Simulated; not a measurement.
H$_{2}$···CHF$_{3}$ (SMILES [H][H].FC(F)F)

Input file:

```
crystal:
  periodic: [false, false, false]
  atoms:
    - {symbol: H, position_ang: [0.326163, -0.046836, -3.141358]}
    - {symbol: H, position_ang: [0.228714, -0.033573, -2.401516]}
    - {symbol: F, position_ang: [1.000745, -0.349845, 0.516383]}
    - {symbol: C, position_ang: [-0.124617, -0.025302, 1.150154]}
    - {symbol: F, position_ang: [0.043522, 1.160617, 1.730472]}
    - {symbol: F, position_ang: [-1.100549, 0.078696, 0.249821]}
    - {symbol: H, position_ang: [-0.373977, -0.783656, 1.896144]}
basis:
  gaussian: {orbitals: "def2-TZVPPD.json"}
hamiltonian: {xc: pbe0, dispersion: d4}
output: {orbitals: {seedname: orbitals}}
```

Command:

```sh
dft run in.yaml --threads 4 --pin off --events-out ev --progress --plain --max-ram 9574MiB
```

Geometry: PBE0-D4/def2-TZVP.

Method: RKS PBE0-D4/def2-TZVPPD.

Question: What will maps of the electron density and electron localisation function show?

Answer: C–F (1.33 Å): ρ at the midpoint is about 2.4 e/Å³; the ELF peaks at about 0.85 between the atoms, as expected for a shared but strongly polarised pair.
H–H (0.75 Å): ρ is about 1.8 e/Å³ halfway; the ELF is about 1 at the midpoint.
C–H (1.09 Å): ρ is about 2.3 e/Å³ halfway; the ELF is about 0.95 at the midpoint (a covalent bond by its length).

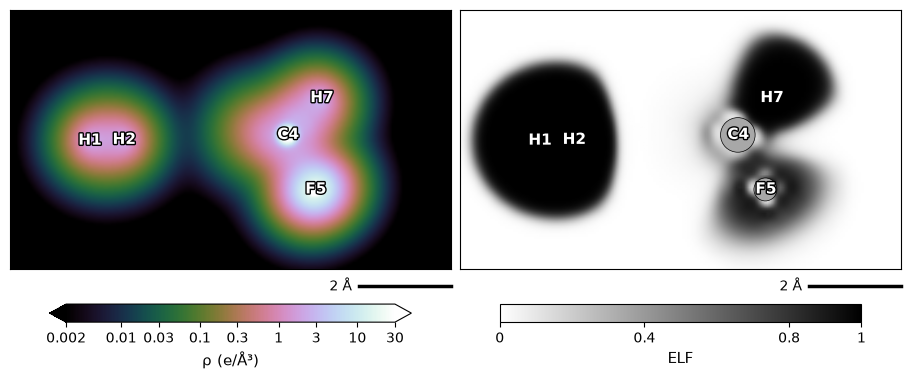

Computed electron density and electron localisation function on the plane of atoms F5, C4 and H7, in this order. Grey discs cover the atomic cores in the ELF map. 

The PBE0-D4/def2-TZVPPD run behind this (7 atoms in its input) took 1.6 s on 4 threads of Arm Neoverse V1. The host was shared, and the program was a development build.
